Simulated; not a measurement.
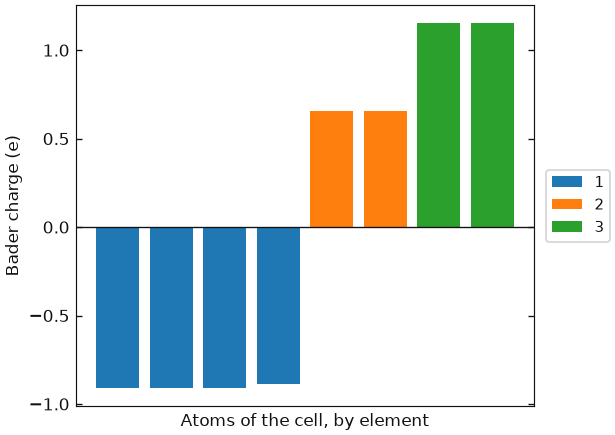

Bader charges of the atoms (positive: electrons lost).

Calculation on TlGaSe₂, space group R-3m, 8 atoms in the cell.

Level of theory: DFT with PBE, PAW plane waves, no spin polarisation, 6×6×6 k mesh, Fermi-Dirac smearing of 0.017 eV.

### Which number is which element?

1 is Se; 2 is Tl; 3 is Ga. The Bader charges are Ga +1.15 e, Tl +0.66 e and Se −0.90 e.

The structure was built from a prototype or by substitution, so it need not be a known phase. The atoms aren't at rest in this cell (largest force 0.9 eV/Å), so the relaxed material can differ. The cell is at 33 GPa in this functional. Spin-orbit coupling is left out, which matters for Tl.

The run behind this (8 atoms in its input) took 1.8 min (wall time) on one thread (processor not recorded). The program was a development build.
